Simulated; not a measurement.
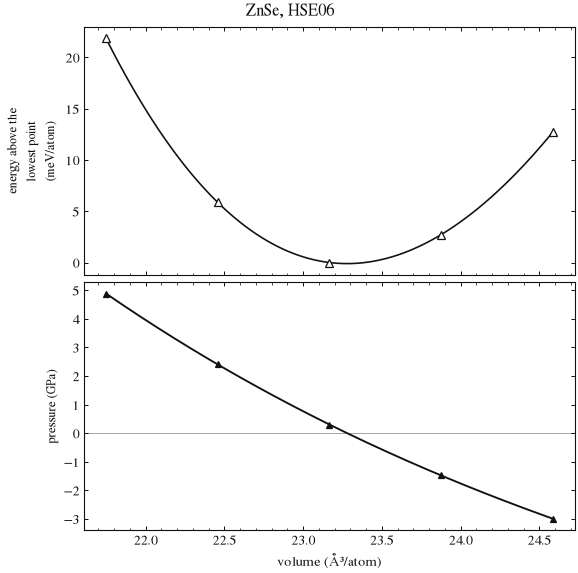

Figure. Energy above the lowest point and pressure against volume for ZnSe, space group F-43m (No. 216) (one of a set of cubic test structures, which need not be the stable phase).

A third-order Birch–Murnaghan fit gives V0 = 23.28 Å³/atom, B0 = 61.8 GPa and B′ = 4.4. The energy above the lowest point is 21.8 meV/atom at volume 21.75 Å³/atom and 12.7 meV/atom at 24.59 Å³/atom; the lowest computed point is at volume 23.17 Å³/atom (0.0 meV/atom), and no other minimum shows among the points. The pressure falls from 4.882 GPa at volume 21.75 Å³/atom to −2.996 GPa at 24.59 Å³/atom, and changes sign near 23.29 Å³/atom.

Calculation (development build): equation of state of a cubic crystal from periodic Kohn-Sham density functional theory without spin, third-order Birch-Murnaghan fit to the free energies; pressure corrected for the finite basis. Level: HSE06.

- structure type: zinc blende
- atoms in cell: 2
- space group number: 216
- lattice centring: face-centred primitive
- k mesh: 4×4×4
- occupation method: Fermi–Dirac
- occupation width: 0.05 eV
- wave cutoff: 660 eV
- datasets: hand-made PAW
- density tolerance: 1e-10 eV
- bands: 22
- density cutoff ratio: 4
- search for lower states: default
- exchange singularity: regularized

Limits of the calculation: modest k-mesh, values are not fully converged in k.
